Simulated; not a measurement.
The calculation's input:

```
crystal:
  lattice:
    - [4.6997292, 0.0, 0.0]
    - [0.0, 4.6997292, 0.0]
    - [0.0, 0.0, 13.2678677]
  atoms:
    - { symbol: Cd, position: [0.5, 0.5, 0.5] }
    - { symbol: Hg, position: [0.0, 0.0, 0.749487] }
    - { symbol: Hg, position: [0.0, 0.0, 0.250513] }
    - { symbol: Hg, position: [0.5, 0.5, 0.0] }
    - { symbol: Te, position: [0.5, 0.0, 0.376172] }
    - { symbol: Te, position: [0.0, 0.5, 0.125307] }
    - { symbol: Te, position: [0.5, 0.0, 0.874693] }
    - { symbol: Te, position: [0.0, 0.5, 0.623828] }
basis:
  ecutwfc: 420
kpoints:
  mp_grid: { grid: [8, 8, 4] }
hamiltonian:
  xc: pbe
scf:
  occupations: { method: gaussian, width: 0.1 }
output:
  forces: true
  stress: true
  eigenvalues: true
  write_density: true
  write_potential: true
  elf: true
  volumetric_format: npy
relax:
  adjacent_minimum: "off"
  f_tol: 0.01
  max_steps: 80
  cell: { stress_tol: 0.05 }
```

Run with:

```sh
dft run input.yaml --threads 4 --pin off --max-ram 8192MiB --backend cpu --events-out ev --progress --plain --runs-dir out
```

Below, planes, directions and counts refer to the conventional cell (a = 4.70 Å, b = 4.70 Å, c = 13.27 Å, α = 90.00°, β = 90.00°, γ = 90.00°).

Space group P-4m2; a structure generated by program, which may or may not match a known phase.

The calculation used DFT PBE, scalar-relativistic, plane waves, PAW.

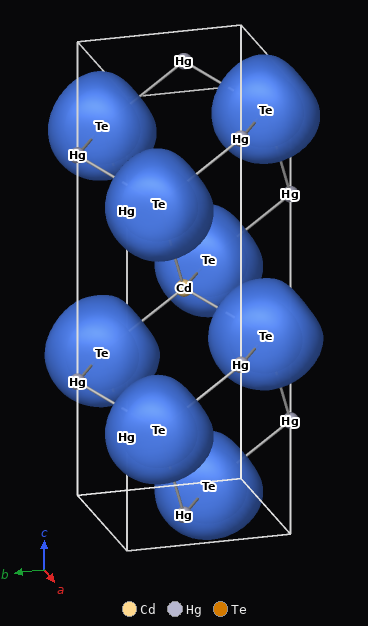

CdHg₃Te₄. Isosurface of the ELF at 0.55 (blue), seen at an oblique angle. Core shells and regions of very low density are left out. Sticks mark near contacts.

Question: Identify the bonds, lone pairs and shells in this picture.

Answer: The ELF exceeds this value in four regions wrapped around Te (the valence shell of each), counted in one cell of 8 atoms. Any copies at cell faces, edges or corners count once. Along the contacts the grid gives the following. Cd–Te (2.87 Å): the ELF is about 0.50 at the midpoint and 0.15 at its lowest between the atoms. Hg–Te (2.88 Å): the ELF is about 0.40 at the midpoint and 0.25 at its lowest between the atoms.

The PBE cell relaxation behind this (8 atoms in its input) took 66 s of wall time on 4 threads of Arm Neoverse V2, with a peak memory of 1.3 GiB. The host was shared with other jobs. The program was a development build.
